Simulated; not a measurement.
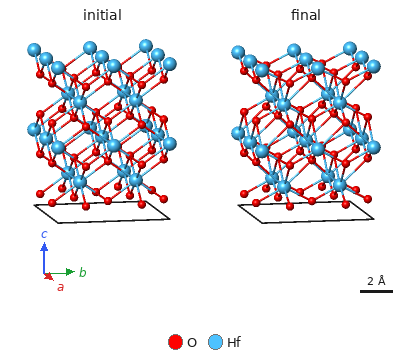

The structure of a slab of composition HfO₂ (cut from the Fm-3m phase) before (left) and after (right) a relaxation, at one scale.

The picture is a ball-and-stick view of the 2 × 2 repeat of the cell, outlined in the plane, without the vacuum, seen slightly off an axis.

The slab is the (1 0 0) face of HfO2.

Theory: DFT PBE, scalar-relativistic, plane waves, PAW.

The input:
```yaml
crystal:
  lattice:
    - [3.6045556804, 0.0, 0.0]
    - [0.0, 3.6045556804, 0.0]
    - [0.0, 0.0, 23.9208201766]
  atoms:
    - { symbol: O, position: [0.5, 0.0, 0.3135343999] }
    - { symbol: O, position: [0.0, 0.5, 0.3135343999] }
    - { symbol: Hf, position: [0.5, 0.5, 0.3668102857] }
    - { symbol: O, position: [0.0, 0.5, 0.4200861714] }
    - { symbol: O, position: [0.5, 0.0, 0.4200861714] }
    - { symbol: Hf, position: [0.0, 0.0, 0.4733620571] }
    - { symbol: O, position: [0.5, 0.0, 0.5266379429] }
    - { symbol: O, position: [0.0, 0.5, 0.5266379429] }
    - { symbol: Hf, position: [0.5, 0.5, 0.5799138286] }
    - { symbol: O, position: [0.0, 0.5, 0.6331897143] }
    - { symbol: O, position: [0.5, 0.0, 0.6331897143] }
    - { symbol: Hf, position: [0.0, 0.0, 0.6864656001] }
basis:
  ecutwfc: 420
kpoints:
  mp_grid: { grid: [7, 7, 1] }
hamiltonian:
  xc: pbe
scf:
  occupations: { method: gaussian, width: 0.05 }
output:
  forces: true
  eigenvalues: true
relax:
  adjacent_minimum: "off"
  f_tol: 0.02
  max_steps: 60
efield:
  axis: 3
  dipole_correction: true
  ramp_width: 0.04
```

Command:
```bash
dft run input.yaml --threads 2 --pin off --max-ram 5120MiB --backend cpu --events-out ev --progress --plain --runs-dir out
```

Q: What changed between the two?

A: The energy falls by 2.093 eV per cell of the calculation in 6 geometry steps. The largest force component goes from 2.7 to 0.014 eV/Å. The atom that moves furthest relative to the structure's centre is Hf3 (0.32 Å along the normal (−c)). Largest moves by element: Hf 0.32 Å, O 0.22 Å. The cell doesn't change. Near-neighbour distances that change, for instance: Hf3–O4 2.207 → 2.454 Å, Hf9–O10 2.207 → 2.443 Å, O10–Hf12 2.207 → 2.013 Å, O1–Hf3 2.207 → 2.039 Å. Bond angles that change, for instance: Hf12–O10–Hf12 109.5° → 127.1°, O10–Hf12–O10 109.5° → 127.1°, Hf3–O1–Hf3 109.5° → 124.2°.

A run of the PBE relaxation behind this (12 atoms in its input) took 3.1 min of wall time on 2 threads of Arm Neoverse V1, with a peak memory of 0.74 GiB. The host was shared, so the time is rough. The program was a development build.
